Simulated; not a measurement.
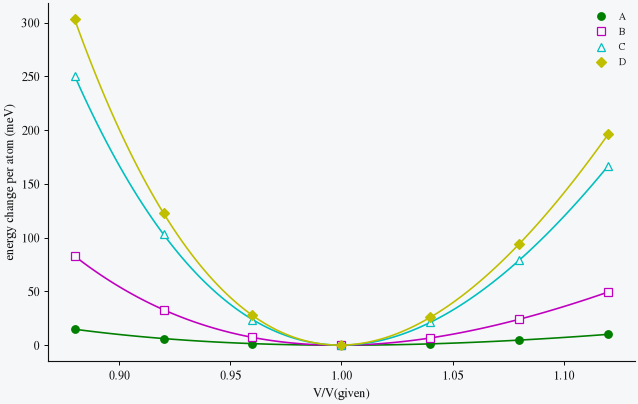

The figure shows the energy change per atom against V/V(given), with one curve for each element, for Ag, Na, Os and W (all in space group P6/mmm (No. 191)). The labels are replaced by letters.

Computed with an electronic-structure code: plane-wave DFT, scalar-relativistic PAW made under PBE with cores redone for the functional, no dispersion; the given relaxed cell is scaled uniformly, energy at zero smearing counts from the unscaled cell, pressure at the given Fermi-Dirac smearing is positive in compression. Level: revPBE, no spin polarisation.

- wave cutoff: 420 eV
- smearing width: 0.1 eV

> Which letter stands for which compound?

A: Na; B: Ag; C: W; D: Os.

Time and hardware: 28 timed runs behind this (revPBE equation of state) needed 1.7 to 4.2 s of wall time each (median 2.6 s), on 2 threads of Arm Neoverse V1 (where recorded). Some shared hosts; development build.
